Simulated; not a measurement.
# ZrB (Pmm2): a series of runs

One crystal, ZrB, is run at these levels: PBE; tasks: single point.

All numbers are computed with an electronic-structure code; they aren't measurements. Logs are shortened: lines on timing, memory, paths and dates and some standing lists are left out, and cuts for length are marked.

### 1 The crystal as given

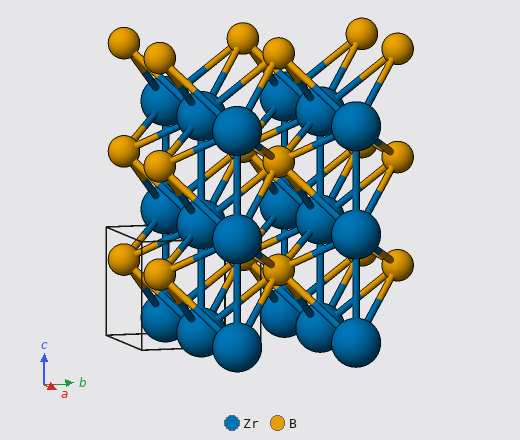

The structure, seen slightly off an axis (zirconium blue, boron amber).

The cell was built by a generator and needn't be a form met in nature.

### 2 Single point, PBE

The input, input.yaml:

```yaml
crystal:
  lattice:
    - [3.30628789, 0.0, 0.0]
    - [0.0, 3.35484189, 0.0]
    - [0.0, 0.0, 2.94334259]
  atoms:
    - { symbol: Zr, position: [0.0, 0.5, 0.14302014] }
    - { symbol: B, position: [0.5, 0.0, 0.76846692] }
hamiltonian:
  xc: pbe
  pseudopotentials: { kind: paw }
kpoints:
  mp_grid: { grid: [8, 8, 9] }
scf:
  occupations: { method: gaussian, width: 0.013 }
output:
  forces: true
  stress: true
  eigenvalues: true
```

Potentials or basis: built-in PAW.

The run is started by

```bash
dft run input.yaml --threads 2 --pin off --max-ram 5632MiB --backend cpu --events-out ev --progress --plain --runs-dir out
```

What it wrote:

```text
Warning: RAYON_NUM_THREADS=2 ignored (pool sized by the plan → 2); use --threads N
Engine: dft, x86_64-unknown-linux-gnu
Pseudopotentials: kind: paw
Pseudopotential: Zr, paw, valence charge 12, recommended cutoff 420 eV (normal), Zr.paw
Pseudopotential: B, paw, valence charge 3, recommended cutoff 420 eV (normal), B.paw
Functional definition: PBE
  parameter kappa = 0.804
  parameter beta = 0.06672455060314922
  exchange = pbe_x(kappa = kappa, mu = beta*pi^2/3)
  correlation = pbe_c(beta = beta)
Crystal: 2 atoms, lattice volume = 32.648 Å³
Basis set: ecut = 420 eV, 657 PW (Γ), exchange–correlation on 48×48×40 points (8 copies of the dense FFT grid, shifted against one another)
Bands: 12, of which v1, the nominal top of the filled ones, is band 8 counted from 1 (7 counted from 0)
Symmetry: 4 space group operations
Space group: Pmm2 (ITA 25), of the structure as read, at distance tolerance 3.2e-5 Å
k-points: 125 of 576 (time reversal used)
Non-local potential: Zr, projectors of the file, l = 0: 3, l = 1: 2, l = 2: 2, l = 3: 2
Non-local potential: B, projectors of the file, l = 0: 2, l = 1: 2, l = 2: 1
PAW form: soft (Blöchl's): semilocal exchange-correlation on the pseudo side does not see the compensation charge
PAW one-centre angular grid: Zr, 590 points (default); XC on 64 Gauss nodes
PAW one-centre angular grid: B, 110 points (default); XC on 64 Gauss nodes
Initial density: superposition of atomic densities (neutral atoms: chi_scale 0, normalization atom), corrected by the library's trained network
Initial wavefunctions: pseudopotential atomic-orbital guess
Functional: x = pbe(κ = 0.804, μ = 0.2195149727645171), c = pbe(β = 0.06672455060314922)
SCF iter   1: F=—  HF=-4339.253195 eV  |F-HF|=—  |Δ(HF+E_count)|=         —  Δρ=6.74e-3  dr2=1.27e-2  ethr=1.77e-3  ⟨swp⟩=5.5  Hψ=7681  notcnv=0
preconditioner: auto → none  [metal: Δε(μ)=0.006 eV  Ē_g=6.197 eV  σ=0.013 eV  W_gap=0.25  n_scr=6 (ndim 8)  ℏωp=17.2 eV  f_vac=0.000  D(μ)=2.54/eV (n_scr^D=28)  sad-step TF]
SCF iter   2: F=—  HF=-4339.251928 eV  |F-HF|=—  |Δ(HF+E_count)|=   1.27e-3  Δρ=4.18e-3  dr2=5.49e-3  ethr=8.49e-5  ⟨swp⟩=1.4  Hψ=2556  notcnv=0
SCF iter   3: F=—  HF=-4339.251284 eV  |F-HF|=—  |Δ(HF+E_count)|=   6.44e-4  Δρ=6.07e-4  dr2=6.70e-5  ethr=3.66e-5  ⟨swp⟩=2.8  Hψ=2719  notcnv=0  defer=43
SCF iter   4: F=—  HF=-4339.251280 eV  |F-HF|=—  |Δ(HF+E_count)|=   4.36e-6  Δρ=1.34e-4  dr2=3.85e-6  ethr=4.46e-7  ⟨swp⟩=2.1  Hψ=2240  notcnv=0  defer=50
SCF iter   5: F=—  HF=-4339.251281 eV  |F-HF|=—  |Δ(HF+E_count)|=   9.86e-7  Δρ=3.57e-5  dr2=3.64e-7  ethr=2.57e-8  ⟨swp⟩=2.5  Hψ=2181  notcnv=0  defer=50
SCF iter   6: F=-4339.251281 eV  HF=-4339.251281 eV  |F-HF|=1.19e-8  |Δ(HF+E_count)|=   1.90e-8  Δρ=9.64e-6  dr2=2.53e-8  ethr=6.67e-10  ⟨swp⟩=5.7  Hψ=6191  notcnv=0
SCF 1 converged in 6 iterations: F = -4339.251281 eV  dr2 = 2.53e-8
SCF converged after 6 iterations
Free energy (F): -4339.251281 eV
Harris-Foulkes:  -4339.251281 eV  (|F-HF|=1.19e-8)
Internal energy: -4339.251043 eV  (E = F + TS)
E sigma→0 (E₀):  -4339.251162 eV
Entropy (-TS):   -0.000237 eV (-0.119 meV/atom)
Fermi energy:    11.811945 eV
--- Per-component energies (eV) ---
  E_band       = -103.089990
  E_kinetic    = 372.191502
  E_local      = -697.204046  (includes V_loc(G=0)·N_el)
  E_nonlocal   = 92.128734
  E_hartree    = 218.947845
  E_xc         = -191.052050
  E_vxc        = -225.495800  (∫ρ·V_xc dr)
  E_paw        = -3032.198922  (= ΣΔE_a)
  E_vpaw       = -82.603892  (= ΣTr[D̂ρ^β])
  E_aug_tail   = 0.000022  (compensation charges beyond the density's cutoff)
  E_ewald      = -1102.064129
  E_smearing   = -0.000237  (= −TS)
  E_closure    = -0.000000  (closes the sum)
  Σ components = -4339.251281   (vs F -4339.251281, Δ=0.00e0)
--- Forces (eV/Å), atoms counted from 1 ---
  atom   1  Zr     0.00000000    -0.00000000     0.20442677
  atom   2  B      0.00000000    -0.00000000    -0.20444414
  max |Σ_I F_I| component: 1.74e-5 eV/Å
--- Stress (GPa, compression-positive) ---
      -15.898747       0.000000      -0.000000
        0.000000     -15.334995       0.000000
       -0.000000       0.000000     -17.558299
  P = ⅓ Tr σ = -16.2640 GPa (-162.640 kbar)
--- Band table (eV; the first three rows and the last of 125) ---
  k-point 0: bands = ["-37.0083", "-14.8831", "-14.8687", "-14.4599", "2.9687", "10.1099", "10.4500", "13.2548", "13.4526", "15.0062", "16.3376", "16.3778"]
  k-point 1: bands = ["-36.9941", "-14.8694", "-14.8553", "-14.5938", "3.1902", "10.3217", "10.5709", "12.9679", "13.1687", "15.0684", "15.6534", "16.5106"]
  k-point 2: bands = ["-36.9578", "-14.9215", "-14.8346", "-14.8211", "3.8146", "10.3528", "10.9034", "12.3067", "12.5111", "15.1778", "15.2319", "16.9027"]
  k-point 124: bands = ["-36.8309", "-15.3852", "-15.0889", "-15.0485", "7.3110", "8.2967", "8.3327", "9.7801", "16.7013", "16.7438", "16.9583", "17.4057"]
```

Wall time 4.2 s (2 threads of Intel Xeon at 2.50GHz (Skylake/Cascade Lake), shared host); peak memory 0.38 GiB.

Results:

- Free energy: -4339.2513 eV
- Pressure: -16.3 GPa
- Largest force: 0.204 eV/Å
- Band gap on the k mesh: none (metal or under the smearing width)

Forces on the atoms (eV/Å):
```
Zr   0.000  0.000  0.204
B    0.000  0.000 -0.204
```

Caveat: so large a pressure means that the cell lies far from this level's equilibrium, or that cutoff or potentials fall short.

### 3 Single point, PBE

Changes to input.yaml since step 2:

```diff
@@ -14,3 +14,3 @@
 scf:
-  occupations: { method: gaussian, width: 0.013 }
+  occupations: { method: gaussian, width: 0.014 }
 output:
```

Potentials or basis: built-in PAW.

The run is started by

```bash
dft run input.yaml --threads 2 --pin off --max-ram 5632MiB --backend cpu --events-out ev --progress --plain --runs-dir out
```

What it wrote:

```text
Warning: RAYON_NUM_THREADS=2 ignored (pool sized by the plan → 2); use --threads N
[... 9 set-up lines as earlier in the session ...]
Crystal: 2 atoms, lattice volume = 32.648 Å³
Basis set: ecut = 420 eV, 657 PW (Γ), exchange–correlation on 48×48×40 points (8 copies of the dense FFT grid, shifted against one another)
Bands: 12, of which v1, the nominal top of the filled ones, is band 8 counted from 1 (7 counted from 0)
[... 2 set-up lines as earlier in the session ...]
k-points: 125 of 576 (time reversal used)
[... 8 set-up lines as earlier in the session ...]
SCF iter   1: F=—  HF=-4339.253212 eV  |F-HF|=—  |Δ(HF+E_count)|=         —  Δρ=6.74e-3  dr2=1.27e-2  ethr=1.77e-3  ⟨swp⟩=5.5  Hψ=7681  notcnv=0
preconditioner: auto → none  [metal: Δε(μ)=0.006 eV  Ē_g=6.197 eV  σ=0.014 eV  W_gap=0.24  n_scr=6 (ndim 8)  ℏωp=17.2 eV  f_vac=0.000  D(μ)=2.50/eV (n_scr^D=26)  sad-step TF]
SCF iter   2: F=—  HF=-4339.251944 eV  |F-HF|=—  |Δ(HF+E_count)|=   1.27e-3  Δρ=4.18e-3  dr2=5.49e-3  ethr=8.48e-5  ⟨swp⟩=1.4  Hψ=2554  notcnv=0
SCF iter   3: F=—  HF=-4339.251303 eV  |F-HF|=—  |Δ(HF+E_count)|=   6.41e-4  Δρ=6.07e-4  dr2=6.74e-5  ethr=3.66e-5  ⟨swp⟩=2.8  Hψ=2721  notcnv=0  defer=41
SCF iter   4: F=—  HF=-4339.251298 eV  |F-HF|=—  |Δ(HF+E_count)|=   4.72e-6  Δρ=1.34e-4  dr2=3.89e-6  ethr=4.49e-7  ⟨swp⟩=2.1  Hψ=2238  notcnv=0  defer=48
SCF iter   5: F=—  HF=-4339.251299 eV  |F-HF|=—  |Δ(HF+E_count)|=   9.83e-7  Δρ=3.59e-5  dr2=3.69e-7  ethr=2.59e-8  ⟨swp⟩=2.5  Hψ=2184  notcnv=0  defer=48
SCF iter   6: F=-4339.251299 eV  HF=-4339.251299 eV  |F-HF|=1.21e-8  |Δ(HF+E_count)|=   1.98e-8  Δρ=9.72e-6  dr2=2.56e-8  ethr=6.67e-10  ⟨swp⟩=5.7  Hψ=6221  notcnv=0
SCF 1 converged in 6 iterations: F = -4339.251299 eV  dr2 = 2.56e-8
SCF converged after 6 iterations
Free energy (F): -4339.251299 eV
Harris-Foulkes:  -4339.251299 eV  (|F-HF|=1.21e-8)
Internal energy: -4339.251028 eV  (E = F + TS)
E sigma→0 (E₀):  -4339.251164 eV
Entropy (-TS):   -0.000271 eV (-0.136 meV/atom)
Fermi energy:    11.811719 eV
--- Per-component energies (eV) ---
  E_band       = -103.091516
  E_kinetic    = 372.190868
  E_local      = -697.202233  (includes V_loc(G=0)·N_el)
  E_nonlocal   = 92.129099
  E_hartree    = 218.946309
  E_xc         = -191.052132
  E_vxc        = -225.495884  (∫ρ·V_xc dr)
  E_paw        = -3032.198833  (= ΣΔE_a)
  E_vpaw       = -82.603776  (= ΣTr[D̂ρ^β])
  E_aug_tail   = 0.000022  (compensation charges beyond the density's cutoff)
  E_ewald      = -1102.064129
  E_smearing   = -0.000271  (= −TS)
  E_closure    = -0.000000  (closes the sum)
  Σ components = -4339.251299   (vs F -4339.251299, Δ=0.00e0)
--- Forces (eV/Å), atoms counted from 1 ---
  atom   1  Zr     0.00000000    -0.00000000     0.20476962
  atom   2  B      0.00000000    -0.00000000    -0.20478758
  max |Σ_I F_I| component: 1.80e-5 eV/Å
--- Stress (GPa, compression-positive) ---
      -15.909937       0.000000      -0.000000
        0.000000     -15.330229       0.000000
       -0.000000       0.000000     -17.545042
  P = ⅓ Tr σ = -16.2617 GPa (-162.617 kbar)
--- Band table (eV; the first three rows and the last of 125) ---
  k-point 0: bands = ["-37.0085", "-14.8833", "-14.8689", "-14.4601", "2.9687", "10.1098", "10.4499", "13.2549", "13.4527", "15.0060", "16.3377", "16.3777"]
  k-point 1: bands = ["-36.9943", "-14.8696", "-14.8555", "-14.5940", "3.1903", "10.3217", "10.5708", "12.9680", "13.1688", "15.0683", "15.6535", "16.5106"]
  k-point 2: bands = ["-36.9580", "-14.9217", "-14.8348", "-14.8213", "3.8147", "10.3528", "10.9033", "12.3067", "12.5111", "15.1778", "15.2318", "16.9026"]
  k-point 124: bands = ["-36.8311", "-15.3854", "-15.0891", "-15.0487", "7.3110", "8.2967", "8.3326", "9.7802", "16.7012", "16.7437", "16.9581", "17.4056"]
```

It took 4.5 s on 2 threads of Intel Xeon at 2.50GHz (Skylake/Cascade Lake), shared host; peak memory 0.38 GiB.

What came out:

| Property | Result |
| --- | --- |
| Free energy | -4339.2513 eV |
| Pressure | -16.3 GPa |
| Largest force | 0.205 eV/Å |
| Band gap on the k mesh | none (metal or under the smearing width) |

Forces on the atoms (eV/Å):
```
Zr   0.000  0.000  0.205
B    0.000  0.000 -0.205
```

Stress tensor (GPa, compression positive):
```
-15.91   0.00   0.00
  0.00 -15.33   0.00
  0.00   0.00 -17.55
```

Levels at points of the mesh, in eV from the Fermi level:
| k point | band 6 | band 7 | band 8 | band 9 | band 10 | band 11 |
| --- | --- | --- | --- | --- | --- | --- |
| (0.00, 0.00, 0.00) | -1.70 | -1.36 | 1.44 | 1.64 | 3.19 | 4.53 |
| (0.00, -0.50, 0.00) | -4.67 | -0.91 | -0.91 | 1.81 | 4.24 | 4.63 |
| (-0.50, 0.00, 0.00) | -4.64 | -1.12 | -0.87 | 1.81 | 4.53 | 4.58 |
| (-0.50, -0.50, 0.00) | -1.75 | -1.68 | -1.13 | 3.16 | 3.23 | 3.95 |

Caveat: so large a pressure means that the cell lies far from this level's equilibrium, or that cutoff or potentials fall short.

(Part 1 of 2 ends here.)
